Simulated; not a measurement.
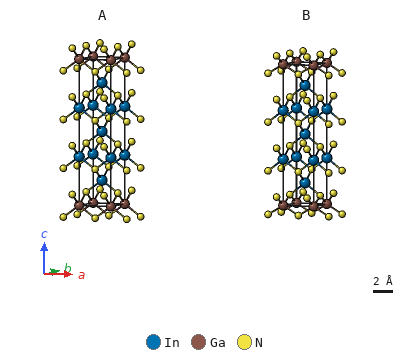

Two geometries of crystalline In5GaN6 (a generated structure, set up in P-4m2) (coarse preliminary run), drawn at one scale. One is the start of a relaxation, the other its converged end. Style: ball-and-stick. Shown: the cell of the calculation, from a free direction.

Computed with an electronic-structure code, DFT PBE, scalar-relativistic, plane waves, PAW. Settings: plane-wave cutoff 420 eV; k-point mesh 6 × 6 × 1; occupations gaussian; smearing width 0.1 eV; no spin polarisation; cell and atoms relaxed; force threshold 0.04 eV/Å; at most 70 steps.

> Which geometry has the lower energy?

Structure B is the relaxed one. The largest moves relative to the cell, 0.23 Å, are those of N atoms. By element the largest moves are N 0.23 Å, In 0.18 Å. Ga stays in place. The drawn cell changes as follows: a = b 3.659 → 3.507 Å (−4.2 %), c 15.523 → 14.972 Å (−3.5 %); the volume changes by −11.4 %. Near-neighbour distances that change, for instance: Ga–N 2.241 → 2.027 Å, In–N 2.241 → 2.178 Å. Among the angles between lasting bonds that change: N–Ga–N 109.5° → 119.7°, Ga–N–Ga 109.5° → 119.7°, N–Ga–N 109.5° → 104.6°. The space group stays P-4m2 (No. 115). After 3 accepted moves (4 points after the start) the energy has fallen by 110 meV per atom. The largest force component goes from 1.2 to 0.011 eV/Å. Pressure: −10.78 GPa at the start and −0.29 GPa at the end. At 1 point the geometry stayed and the basis and grid were re-selected for the new cell (energy shift of 2.7 meV per atom at most each time).

Cost: the PBE cell relaxation behind this (12 atoms in its input) took 1.8 min of wall time on one thread of Intel Xeon at 2.5 GHz (Skylake/Cascade Lake), with a peak memory of 0.5 GiB. Command: `dft run input.yaml --threads 1 --pin off --max-ram 2560MiB --backend cpu --events-out ev --progress --plain --runs-dir out`. The host was shared, so the time is rough. The program was a development build.
